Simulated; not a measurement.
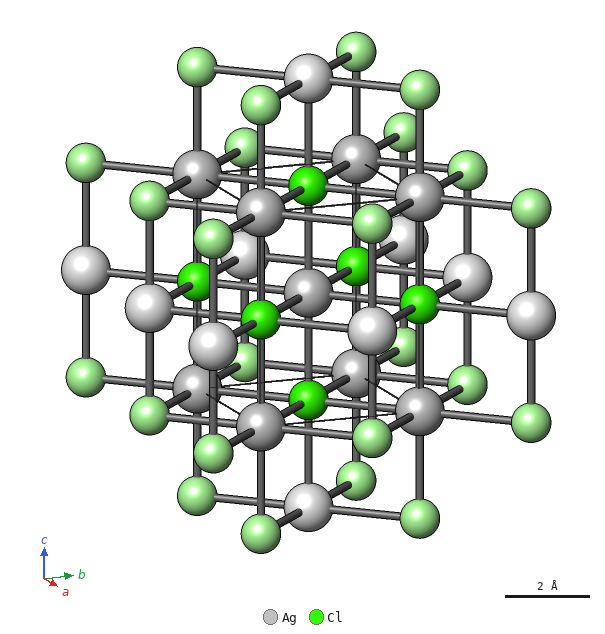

The figure gives a ball-and-stick picture of the atoms, viewed slightly off an axis. The conventional unit cell is outlined; an atom on or near a face, edge or corner is repeated at each equivalent position. Periodic images bonded to atoms of the box are shown as well, in fainter colours.

AgCl, space group I4/mmm (No. 139), a = 4.103 Å, b = 4.103 Å, c = 5.289 Å, α = 90.00°, β = 90.00°, γ = 90.00°. The initial geometry was a structure type filled with these elements by a generator (whether the compound takes this form wasn't checked). The cell was then strained or its atoms displaced on purpose. It was the input of a calculation with the program.

This one geometry was computed with an electronic-structure code (DFT, plane waves, PAW) at three levels of theory: PBE, r2SCAN and HSE06. It was relaxed with r2SCAN and then strained.

### Which level gives the highest pressure at this volume, and what does that say about its equilibrium volume?

Highest: PBE (0.4 GPa) and HSE06 (0.2 GPa), which points to the largest equilibrium volume. Lowest, with the smallest volume: r2SCAN (-1.2 GPa). Levels within 0.5 GPa of each other can't be told apart.

### How does the band gap change with the level of theory?

PBE: a gap of 0.74 eV, indirect; r2SCAN: a gap of 1.28 eV, indirect; HSE06: a gap of 2.21 eV, indirect.

### Collect the results in a table.

| level | cutoff (eV) | k-mesh of the run's cell | gap (eV) | pressure (GPa) |
| --- | --- | --- | --- | --- |
| PBE | 420 | 8×8×8 | 0.74 | 0.4 |
| r2SCAN | 500 | 8×8×8 | 1.28 | -1.2 |
| HSE06 | 420 | 6×6×6 | 2.21 | 0.2 |

Gaps are taken on the k-mesh, the band path or extra points of each run.

Wall times with 2 atoms in the input: PBE single point, 0.95 s; r2SCAN single point, 2.4 s; HSE06 single point, 37 s. They ran on 4 threads (processor not recorded). This isn't a like-for-like benchmark. The program was a development build.
